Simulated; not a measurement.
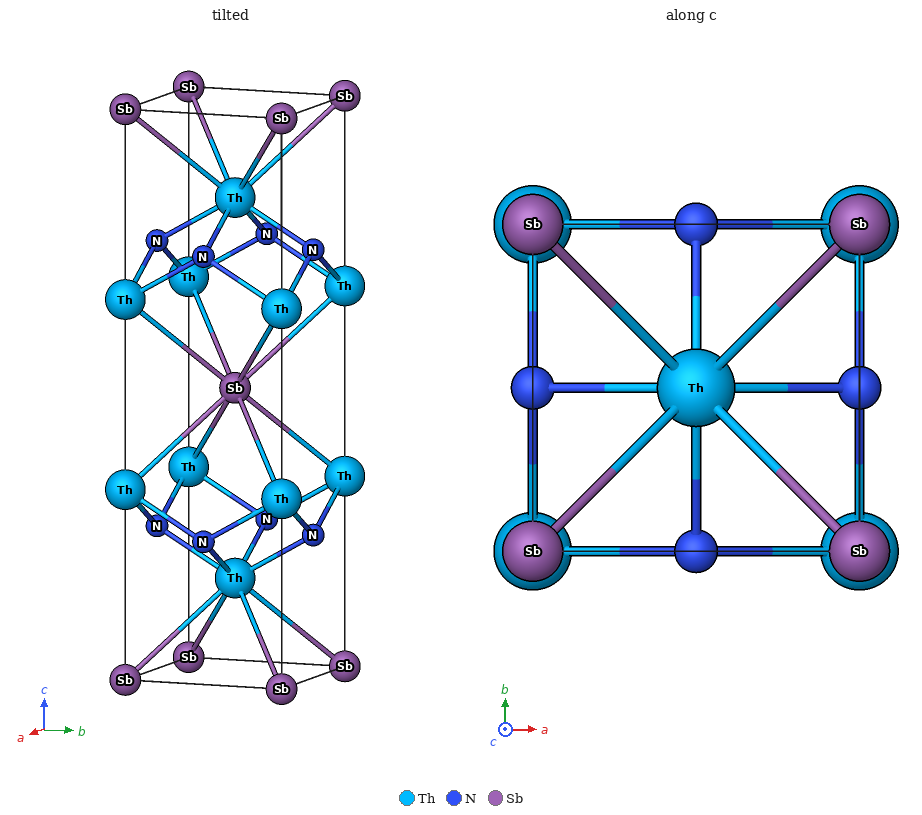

Ball-and-stick representation of a periodic structure, projected slightly off an axis and along the c axis. Atoms at the boundary of the conventional unit cell (the box) are drawn once for each face, edge or corner they touch.

Th$_{2}$SbN$_{2}$, ThCr₂Si₂ type, space group I4/mmm (No. 139), a = 4.057 Å, b = 4.057 Å, c = 13.884 Å, α = 90.00°, β = 90.00°, γ = 90.00°. Starting structure: a structure type known for this compound. Earlier steps of the study may have refined or changed the cell and positions. An electronic-structure calculation with the program was run on it.

This one geometry was computed with an electronic-structure code (DFT, plane waves, PAW) at four levels of theory: r2SCAN, PBEsol, PBE with spin-orbit coupling and LDA.

Q: Which level gives the highest pressure at this volume, and what does that say about its equilibrium volume?

A: Highest: r2SCAN (-0.3 GPa) and PBE with spin-orbit coupling (-0.4 GPa), which points to the largest equilibrium volume. Lowest, with the smallest volume: LDA (-5.5 GPa). Levels within 0.5 GPa of each other can't be told apart.

Q: How does the band gap change with the level of theory?

A: All levels give a metal.

Q: Collect the results in a table.

A:
| level | cutoff (eV) | k-mesh of the run's cell | gap (eV) | pressure (GPa) |
| --- | --- | --- | --- | --- |
| r2SCAN | 500 | 10×10×10 | metal | -0.3 |
| PBEsol | 420 | 10×10×10 | metal | -3.6 |
| PBE with spin-orbit coupling | 420 | 10×10×10 | metal | -0.4 |
| LDA | 420 | 10×10×10 | metal | -5.5 |

Gaps are taken on the k-mesh or band path of each run.

Wall times with 5 atoms in the input: LDA single point, 6.9 s; PBEsol single point, 7.1 s; r2SCAN single point, 18 s; PBE single point with spin-orbit coupling, 70 s. They ran on 4 threads of Arm Neoverse V2. Launch command: `dft run input.yaml --threads 4 --pin off --max-ram 8192MiB --backend cpu --events-out ev --progress --plain --runs-dir out`. The times give a sense of scale, and aren't a controlled comparison. The hosts were shared, and the program was a development build.
